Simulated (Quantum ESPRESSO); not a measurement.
# Si/GaP(110) interfaces, stepped through the in-plane cubic lattice constant, part 4 of 10

Wanted: a table for Si/GaP(110) interfaces against the in-plane cubic lattice constant, and what can be fitted to it.

Quantum ESPRESSO 7.5; plane-wave DFT, PBE, GBRV ultrasoft pseudopotentials.

So far. Step 2 (Relaxing cell and ions, 5.43 Å):  The last row is no step: it is a fresh SCF in the final cell with a new plane-wave basis, +0 meV from the row before. Step 5 (Variable-cell relaxation, 5.43 Å):  The last row is no step: it is a fresh SCF in the final cell with a new plane-wave basis, +0 meV from the row before.

### 6. SCF with pw.x, 5.43 Å

The input, m0.bulk.in:

```
&control
  prefix = 'm0.bulk'
  outdir = './out'
  pseudo_dir = './pseudo'
  calculation = 'scf'
  tprnfor = .true.
/
&system
  ibrav = 0
  nat = 4
  ntyp = 2
  ecutwfc = 40
  ecutrho = 200
  occupations = 'smearing'
  smearing = 'fd'
  degauss = 0.002
  nbnd = 28
/
&electrons
  conv_thr = 1e-09
  mixing_beta = 0.4
  electron_maxstep = 120
/
ATOMIC_SPECIES
  Ga  69.7230  ga_pbe_v1.4.uspp.F.UPF
  P   30.9738  p_pbe_v1.5.uspp.F.UPF
CELL_PARAMETERS angstrom
  5.43000000000000 0.00000000000000 0.00000000000000
  0.00000000000000 3.83958982200000 0.00000000000000
  0.00000000000000 0.00000000000000 3.92593629700000
ATOMIC_POSITIONS crystal
  Ga  -0.001553199000 0.000000000000 0.000000000000
  P   0.251553272100 0.500000000000 0.000000000000
  Ga  0.498446688500 0.500000000000 0.500000000000
  P   0.751553238400 0.000000000000 0.500000000000
K_POINTS automatic
  6 8 8 0 0 0
```

On the command line:

```bash
$ OMP_NUM_THREADS=1 mpirun -n 4 pw.x -nk 4 -in m0.bulk.in > m0.bulk.out
```

The log of the run:

```text
[banner, memory and clock lines left out]
Program PWSCF v.7.5 starts
[citation notice left out]

[...]
Message from routine setup:
[...]
bravais-lattice index     =            0
     lattice parameter (alat)  =      10.2612  a.u.
     unit-cell volume          =     552.3629 (a.u.)^3
     number of atoms/cell      =            4
     number of atomic types    =            2
     number of electrons       =        48.00
     number of Kohn-Sham states=           28
     kinetic-energy cutoff     =      40.0000  Ry
     charge density cutoff     =     200.0000  Ry
     scf convergence threshold =      1.0E-09
     mixing beta               =       0.4000
     number of iterations used =            8  plain     mixing
     Exchange-correlation=  SLA  PW   PBX  PBC
                           (   1   4   3   4   0   0   0)

[...]
PseudoPot. # 1 for Ga read from file:
     ./pseudo/ga_pbe_v1.4.uspp.F.UPF
     Pseudo is Ultrasoft + core correction, Zval = 19.0
     Generated by new atomic code, or converted to UPF format
     Using radial grid of  871 points,  6 beta functions with:
                l(1) =   0
                l(2) =   0
                l(3) =   1
                l(4) =   1
                l(5) =   2
                l(6) =   2
     Q(r) pseudized with  8 coefficients,  rinner =    1.250   1.250   1.250
                                                       1.250   1.250

     PseudoPot. # 2 for P  read from file:
     ./pseudo/p_pbe_v1.5.uspp.F.UPF
     Pseudo is Ultrasoft + core correction, Zval =  5.0
     Generated by new atomic code, or converted to UPF format
     Using radial grid of  903 points,  6 beta functions with:
                l(1) =   0
                l(2) =   0
                l(3) =   1
                l(4) =   1
                l(5) =   2
                l(6) =   2
     Q(r) pseudized with  8 coefficients,  rinner =    1.300   1.300   1.300
                                                       1.300   1.300

     atomic species   valence    mass     pseudopotential
     Ga               19.00    69.72300     Ga( 1.00)
     P                 5.00    30.97380     P ( 1.00)

      4 Sym. Ops. (no inversion) found

[...]
number of k points=   100  Fermi-Dirac smearing, width (Ry)=  0.0020

     Number of k-points >= 100: set verbosity='high' to print them.

     Dense  grid:    26423 G-vectors     FFT dimensions: (  48,  36,  36)

     Smooth grid:    18897 G-vectors     FFT dimensions: (  45,  30,  30)

     Check: negative core charge=   -0.000001

     Initial potential from superposition of free atoms

     starting charge      45.9997, renormalised to      48.0000
     Starting wfcs are   32 randomized atomic wfcs

     per-process dynamical memory:    51.4 Mb

     Self-consistent Calculation

     iteration #  1     ecut=    40.00 Ry     beta= 0.40
     Davidson diagonalization with overlap
     ethr =  1.00E-02,  avg # of iterations =  3.3

     total energy              =    -856.18388852 Ry
     estimated scf accuracy    <      13.98758555 Ry

     iteration #  2     ecut=    40.00 Ry     beta= 0.40
[...]
total energy              =    -861.72223026 Ry
     estimated scf accuracy    <       1.77218637 Ry

     iteration #  3     ecut=    40.00 Ry     beta= 0.40
[...]
total energy              =    -861.77868075 Ry
     estimated scf accuracy    <       0.19543446 Ry

     iteration #  4     ecut=    40.00 Ry     beta= 0.40
[...]
total energy              =    -861.83834834 Ry
     estimated scf accuracy    <       0.01015130 Ry

     iteration #  5     ecut=    40.00 Ry     beta= 0.40
[...]
total energy              =    -861.84094866 Ry
     estimated scf accuracy    <       0.00045118 Ry

     iteration #  6     ecut=    40.00 Ry     beta= 0.40
[...]
c_bands:  1 eigenvalues not converged
     c_bands:  1 eigenvalues not converged
[...]
total energy              =    -861.84112158 Ry
     estimated scf accuracy    <       0.00038893 Ry

     iteration #  7     ecut=    40.00 Ry     beta= 0.40
[...]
total energy              =    -861.84122051 Ry
     estimated scf accuracy    <       0.00000191 Ry

     iteration #  8     ecut=    40.00 Ry     beta= 0.40
[...]
total energy              =    -861.84122164 Ry
     estimated scf accuracy    <       0.00000491 Ry

     iteration #  9     ecut=    40.00 Ry     beta= 0.40
[...]
total energy              =    -861.84122291 Ry
     estimated scf accuracy    <       0.00000002 Ry

     iteration # 10     ecut=    40.00 Ry     beta= 0.40
[...]
total energy              =    -861.84122293 Ry
     estimated scf accuracy    <       0.00000001 Ry

     iteration # 11     ecut=    40.00 Ry     beta= 0.40
[...]
End of self-consistent calculation

     Number of k-points >= 100: set verbosity='high' to print the bands.

     the Fermi energy is     8.5209 ev

!    total energy              =    -861.84122294 Ry
     estimated scf accuracy    <          2.9E-10 Ry
     smearing contrib. (-TS)   =      -0.00000000 Ry
     internal energy E=F+TS    =    -861.84122294 Ry

     The total energy is F=E-TS. E is the sum of the following terms:
     one-electron contribution =    -795.24308543 Ry
     hartree contribution      =     414.26325694 Ry
     xc contribution           =    -108.99051237 Ry
     ewald contribution        =    -371.87088209 Ry

     convergence has been achieved in  11 iterations

     Forces acting on atoms (cartesian axes, Ry/au):

     atom    1 type  1   force =    -0.00003244    0.00000000    0.00000000
     atom    2 type  2   force =     0.00003218    0.00000000    0.00000000
     atom    3 type  1   force =    -0.00003214    0.00000000    0.00000000
     atom    4 type  2   force =     0.00003239    0.00000000    0.00000000

     Total force =     0.000065     Total SCF correction =     0.000011
     SCF correction compared to forces is large: reduce conv_thr to get better values

[...]
```

Elapsed: 66 s, on 4 MPI ranks of Arm Neoverse N1, shared host; peak memory 0.41 GiB.

Read from the output:

* free energy: -11725.9472 eV
* Fermi energy: 8.521 eV
* valence top, on the run's zero: 7.642 eV
* conduction bottom, on the run's zero: 9.085 eV
* gap by band count: 1.443 eV

### 7. Potential by pp.x, 5.43 Å

The input, m0.bulk.pot.in:

```
&inputpp
  prefix = 'm0.bulk'
  outdir = './out'
  filplot = 'm0.bulk.pot.dat'
  plot_num = 11
/
```

On the command line:

```bash
$ OMP_NUM_THREADS=1 mpirun -n 4 pp.x -in m0.bulk.pot.in > m0.bulk.pot.out
```

The log of the run:

```text
[banner, memory and clock lines left out]
Program POST-PROC v.7.5 starts

          URL

     ./out/m0.bulk.save/

     IMPORTANT: XC functional enforced from input :
     Exchange-correlation= PBE
                           (   1   4   3   4   0   0   0)
     Any further DFT definition will be discarded
     Please, verify this is what you really want

     Check: negative core charge=   -0.000001

     Calling punch_plot, plot_num =  11
     Writing data to file  m0.bulk.pot.dat
     Message from routine chdens:
     namelist plot not found or invalid, exiting
```

Run time: 1.1 s. Hardware: 4 MPI ranks; peak memory 0.09 GiB; 3.9 s of CPU time.

Electrostatic potential energy of an electron; zero at the highest filled level of the SCF mesh. Table of potential energy, planar mean by z:

```csv
z (Å),"potential energy, planar mean (eV)"
0.00,-9.64
0.22,-8.44
0.44,-5.38
0.65,-1.93
0.87,-0.0330
1.09,-0.0330
1.31,-1.93
1.53,-5.38
1.74,-8.44
2.07,-9.33
2.29,-7.08
2.51,-3.56
2.73,-0.730
2.94,0.187
3.16,-0.730
3.38,-3.56
3.60,-7.08
3.82,-9.33
```

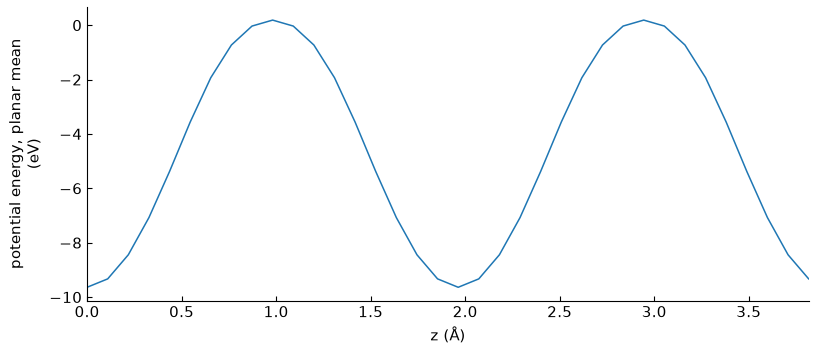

Potential energy, planar mean, plotted against z.

(Part 4 of 10 ends here.)

[Logs are printed without paths, hosts, clocks, repeated set-up lines and the standing remarks that a program may print on its own settings, such as how far it seeks lower states.]

[Hosts, paths, dates, database ids (printed as entryN), source tags and the programs' standing remarks are cut or masked in the printed files.]

[Maps of the electrostatic potential energy from the unnamed code leave out the sawtooth potential of an applied field or a dipole correction, so their vacuum need not be flat; planar profiles and work functions include it.]
